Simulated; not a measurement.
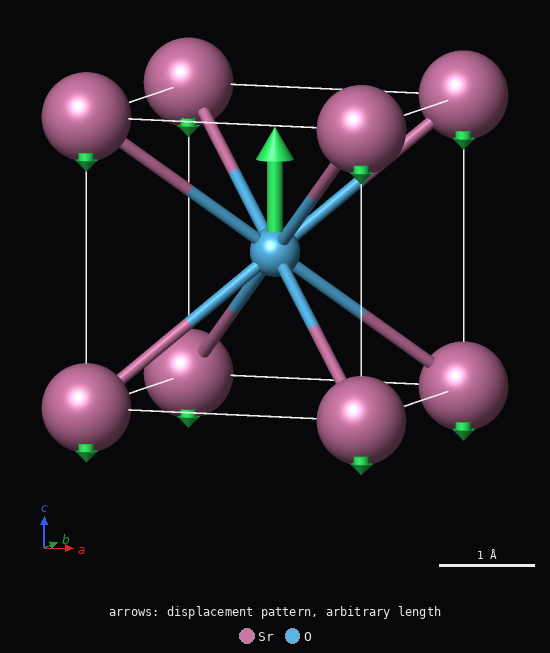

The lowest optical mode of a crystal of SrO (a generated structure) at a fixed volume, space group Pm-3m (No. 221), at the zone centre. The green arrows give the relative displacements of the atoms. Style: ball-and-stick. Shown: the cell of the calculation, slightly off an axis.

These are results of DFT r2SCAN+D3(BJ), scalar-relativistic, plane waves, PAW, not measurements. (plane-wave cutoff 500 eV; k-point mesh 8 × 8 × 8; occupations fixed; no spin polarisation)

Frequencies are those without the non-analytic (LO–TO) term.

**Is this crystal at a minimum with respect to the drawn distortion?**

Yes: this softest mode has a real frequency, and so have all others here. That speaks for this wave vector alone: the rest of the zone isn't judged here. This is the T₁u mode (triply degenerate; one member of the set is drawn) at 141 cm⁻¹, the only optical level, infrared-active by symmetry. The O sublattice moves against the Sr sublattice, along c; the kinetic energy is shared as O 85 %, Sr 15 %. Its infrared intensity is 34 (D/Å)²/amu for the set. The value is the transverse one; the longitudinal partner lies at 468 cm⁻¹.

Time and hardware: the r2SCAN+D3(BJ) phonon run behind this took 1.8 min of wall time on one thread of AMD EPYC 7R43 (Zen 3), with a peak memory of 1.8 GiB. The command was `dft run input.yaml --threads 1 --pin off --max-ram 2560MiB --backend cpu --events-out ev --progress --plain --runs-dir out`. The host was shared, so the time is rough. The program was a development build.
